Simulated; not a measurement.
Mg12H: several calculations on one system

### Relaxation

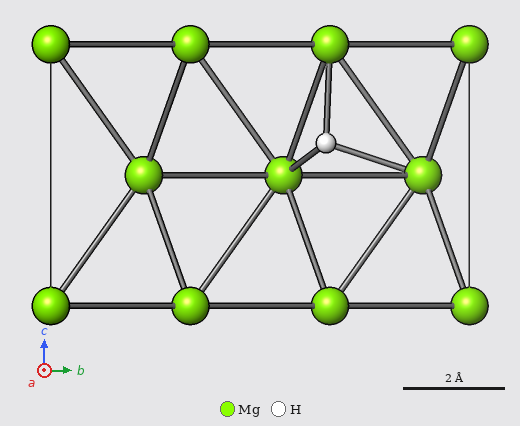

A defect cell of composition Mg₁₂H, before the relaxation. A ball-and-stick model of the cell of the calculation, seen along the a axis.

It is an interstitial H in hcp Mg. The run was meant to prepare an end point of a later path (interstitial hop) calculation, from a guessed geometry; whether the relaxed structure still is that end point isn't judged here.

All numbers below come from DFT PBE-D3(BJ), scalar-relativistic, plane waves, PAW.

Input
```yaml
crystal:
  lattice:
    - [6.42, 0.0, 0.0]
    - [-4.815, 8.339825, 0.0]
    - [0.0, 0.0, 5.21304]
  atoms:
    - { symbol: Mg, position: [0.0, 0.0, 0.0] }
    - { symbol: Mg, position: [0.1666667, 0.2222222, 0.5] }
    - { symbol: Mg, position: [0.0, 0.3333333, 0.0] }
    - { symbol: Mg, position: [0.1666667, 0.5555556, 0.5] }
    - { symbol: Mg, position: [0.0, 0.6666667, 0.0] }
    - { symbol: Mg, position: [0.1666667, 0.8888889, 0.5] }
    - { symbol: Mg, position: [0.5, 0.0, 0.0] }
    - { symbol: Mg, position: [0.6666667, 0.2222222, 0.5] }
    - { symbol: Mg, position: [0.5, 0.3333333, 0.0] }
    - { symbol: Mg, position: [0.6666667, 0.5555556, 0.5] }
    - { symbol: Mg, position: [0.5, 0.6666667, 0.0] }
    - { symbol: Mg, position: [0.6666667, 0.8888889, 0.5] }
    - { symbol: H, position: [-0.0061328, 0.657309, 0.6224941] }
basis:
  ecutwfc: 420.0
kpoints:
  mp_grid: { grid: [3, 2, 3] }
hamiltonian:
  xc: pbe
  dispersion: d3bj
scf:
  occupations: { method: gaussian, width: 0.15 }
  lower_state_search: "off"
relax:
  f_tol: 0.03
  max_steps: 60
  adjacent_minimum: "off"
```

Launched with:
```bash
dft run input.yaml --threads 2 --pin off --max-ram 5120MiB --backend cpu --events-out ev --progress --plain --runs-dir out
```

> Predict the outcome.

The largest move is that of H13, 0.14 Å roughly along [1 1 −2]. Largest moves by element: H 0.14 Å, Mg 0.08 Å. The lattice vectors keep their values. Near-neighbour distances that change, for instance: Mg4–Mg6 3.210 → 3.356 Å, Mg6–Mg10 3.210 → 3.335 Å, Mg4–Mg10 3.210 → 3.302 Å, Mg4–Mg10 (another image) 3.210 → 3.118 Å. Bond angles that change, for instance: Mg4–H13–Mg6 108.5° → 114.3°, Mg6–H13–Mg10 108.1° → 113.1°, Mg4–H13–Mg5 110.6° → 105.7°. Over 3 geometry steps the energy falls by 43.6 meV per cell of the calculation. The largest force component goes from 0.31 to 0.025 eV/Å. The run took 26 s on 2 threads of Arm Neoverse V1, with other jobs on the host, peak memory 0.57 GiB.

Final geometry:

```
Mg H
1.0
     6.42000    0.00000    0.00000
    -4.81500    8.33982    0.00000
     0.00000    0.00000    5.21304
Mg H
12 1
Direct
  0.99874 0.99917 0.00332
  0.16134 0.21974 0.50198
  0.99980 0.33290 0.00388
  0.16901 0.54833 0.49746
  0.00115 0.66738 0.99487
  0.17149 0.89768 0.49720
  0.50088 0.99936 0.00483
  0.66971 0.22325 0.50765
  0.49635 0.33078 0.00301
  0.65536 0.54921 0.49677
  0.50019 0.66673 0.00544
  0.66848 0.88898 0.50523
  0.00137 0.66713 0.60085
```

The end point in the same view:

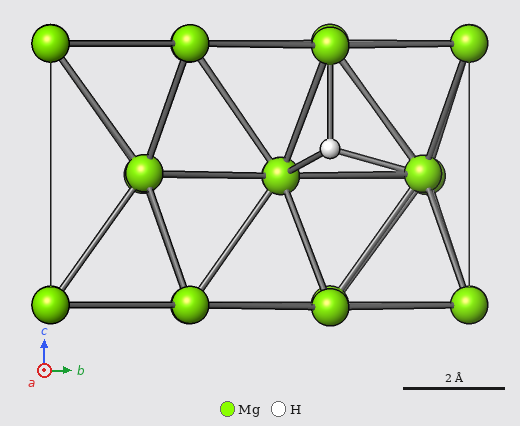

Limits of the set-up: the k-point mesh may be coarse for a cell with partly filled bands; the periodic images lie only 5.2 Å apart, so the values are limited by the cell's size.

### Relaxation

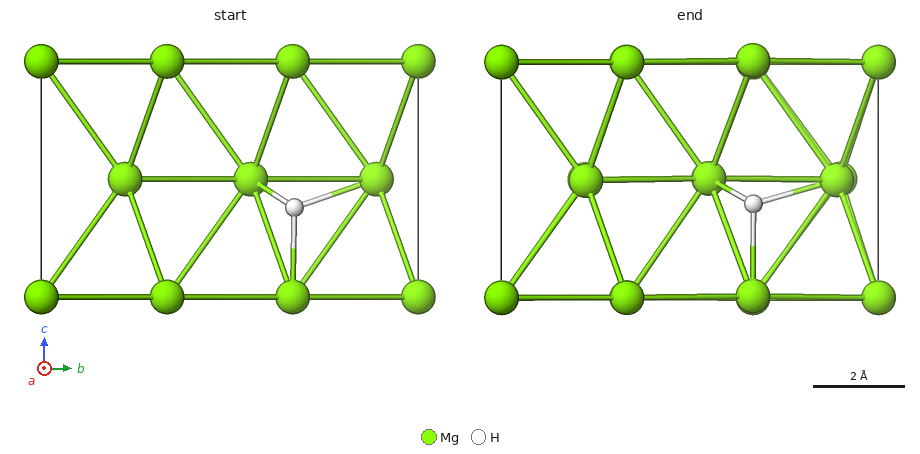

The structure of a defect cell of composition Mg12H before (left) and after (right) a relaxation, at one scale.

Style: ball-and-stick. Shown: the cell of the calculation, along the a axis.

It is an interstitial H in hcp Mg. The run was meant to prepare an end point of a later path (interstitial hop) calculation, from a guessed geometry; whether the relaxed structure still is that end point isn't judged here.

Computed with an electronic-structure code, DFT PBE-D3(BJ), scalar-relativistic, plane waves, PAW. (plane-wave cutoff 420 eV; k-point mesh 3 × 2 × 3; occupations gaussian; smearing width 0.15 eV; no spin polarisation; atoms relaxed in a fixed cell; force threshold 0.03 eV/Å; at most 60 steps)

What changed between the two?

The H atom moves most: 0.086 Å roughly along +c. Largest moves by element: H 0.086 Å, Mg 0.082 Å. The cell stays as it was. Near-neighbour distances that change, for instance: Mg–Mg 3.210 → 3.353 Å, Mg–Mg 3.210 → 3.333 Å, Mg–Mg 3.210 → 3.302 Å, Mg–Mg 3.210 → 3.118 Å. Bond angles that change, for instance: Mg–H–Mg 110.2° → 106.3°, Mg–H–Mg 110.8° → 113.9°, Mg–H–Mg 108.7° → 110.9°. After 3 geometry steps the energy has fallen by 37.4 meV per cell of the calculation. Largest force component: 0.35 eV/Å at the start, 0.024 eV/Å at the end. The run took 36 s on 2 threads of Arm Neoverse V1, with other jobs on the host, peak memory 0.64 GiB.

Limits of the set-up: the k-point mesh may be coarse for a cell with partly filled bands; the periodic images lie only 5.2 Å apart, so the values are limited by the cell's size.

### Path

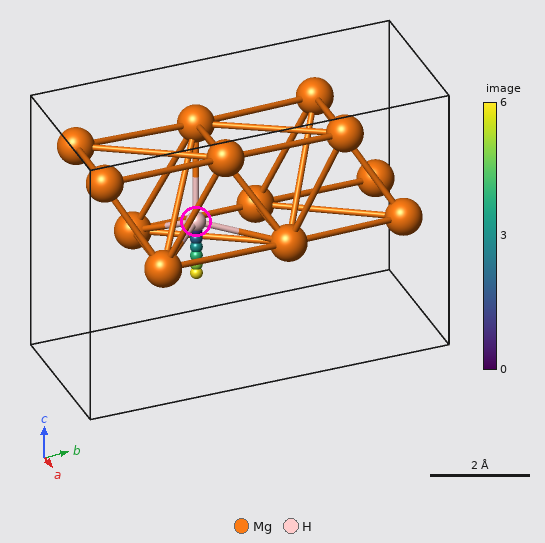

A search for the minimum-energy path of Mg with an interstitial H (13 atoms in the cell) by the nudged elastic band. Images are numbered from 0 (start) to 6 (end). The start is drawn whole; smaller spheres mark the moving atoms (H) in the later images, joined by lines and coloured by the number of the image. A ball-and-stick model of the simulation cell (origin moved), seen slightly off an axis. The moving atom is ringed, with any periodic copies. Bonds to atoms that aren't drawn are left out.

These are results of DFT PBE-D3(BJ), scalar-relativistic, plane waves, PAW, not measurements.

The input:
```yaml
crystal:
  lattice:
    - [6.42, 0.0, 0.0]
    - [-4.815, 8.339825, 0.0]
    - [0.0, 0.0, 5.21304]
  atoms:
    - { symbol: Mg, position: [-0.0012627, -0.00083224, 0.00332127] }
    - { symbol: Mg, position: [0.16133817, 0.21974393, 0.50198246] }
    - { symbol: Mg, position: [-0.00019658, 0.33289733, 0.0038785] }
    - { symbol: Mg, position: [0.16900912, 0.54833334, 0.49745627] }
    - { symbol: Mg, position: [0.00115006, 0.66737702, -0.0051282] }
    - { symbol: Mg, position: [0.17149445, 0.89767603, 0.49720198] }
    - { symbol: Mg, position: [0.50087993, -0.00063557, 0.00482754] }
    - { symbol: Mg, position: [0.66970557, 0.22325481, 0.50765267] }
    - { symbol: Mg, position: [0.49635155, 0.33077931, 0.00300986] }
    - { symbol: Mg, position: [0.65536326, 0.54921074, 0.4967694] }
    - { symbol: Mg, position: [0.50018759, 0.66672758, 0.00543945] }
    - { symbol: Mg, position: [0.66848178, 0.88898481, 0.50523196] }
    - { symbol: H, position: [0.0013652, 0.6671253, 0.60085095] }
basis:
  ecutwfc: 420.0
kpoints:
  mp_grid: { grid: [3, 2, 3] }
hamiltonian:
  xc: pbe
  dispersion: d3bj
scf:
  occupations: { method: gaussian, width: 0.15 }
  lower_state_search: "off"
neb:
  images: 5
  f_tol: 0.05
  initial_path: idpp
  max_iterations: 48
  spring: 2.0
  final_atoms:
    - { symbol: Mg, position: [-0.00021641, 0.00050238, -0.00310953] }
    - { symbol: Mg, position: [0.16324892, 0.22123163, 0.49846118] }
    - { symbol: Mg, position: [0.00017024, 0.33332605, -0.00319248] }
    - { symbol: Mg, position: [0.16968847, 0.54954277, 0.50304531] }
    - { symbol: Mg, position: [0.00078405, 0.66720032, 0.00403567] }
    - { symbol: Mg, position: [0.17233918, 0.89859619, 0.50082747] }
    - { symbol: Mg, position: [0.50133553, 0.0007574, -0.00374356] }
    - { symbol: Mg, position: [0.67028567, 0.22428001, 0.49402445] }
    - { symbol: Mg, position: [0.49791372, 0.33222959, -0.00242136] }
    - { symbol: Mg, position: [0.6561542, 0.55064698, 0.50343454] }
    - { symbol: Mg, position: [0.50048951, 0.66756794, -0.00377009] }
    - { symbol: Mg, position: [0.66849105, 0.88992726, 0.4964984] }
    - { symbol: H, position: [0.00215847, 0.66862775, 0.39536288] }
  order_check: true
```

Command:
```bash
dft run input.yaml --threads 2 --pin off --max-ram 5120MiB --backend cpu --events-out ev --progress --plain --runs-dir out
```

Question: What moves, how far, and at what cost in energy?

Answer: The H atom travels furthest, 1.07 Å from end to end, along −c, on a straight line. At the highest image its nearest neighbour (Mg) is 1.95 Å away, against 2.00 Å at the start, and the surrounding atoms stand up to 0.04 Å off the mean of their end positions. The barrier is about 0.047 eV in both directions, with image 3 at the top; the ends have nearly the same energy. The band converged in 4 iterations. The largest component of the band force went from 0.59 to 0.048 eV/Å. The climbing image converged on the top of the path. A check of its curvatures didn't confirm a first-order saddle.

Limits of the set-up: the k-point mesh may be coarse for a cell with partly filled bands; the periodic images lie only 5.2 Å apart, so the values are limited by the cell's size.
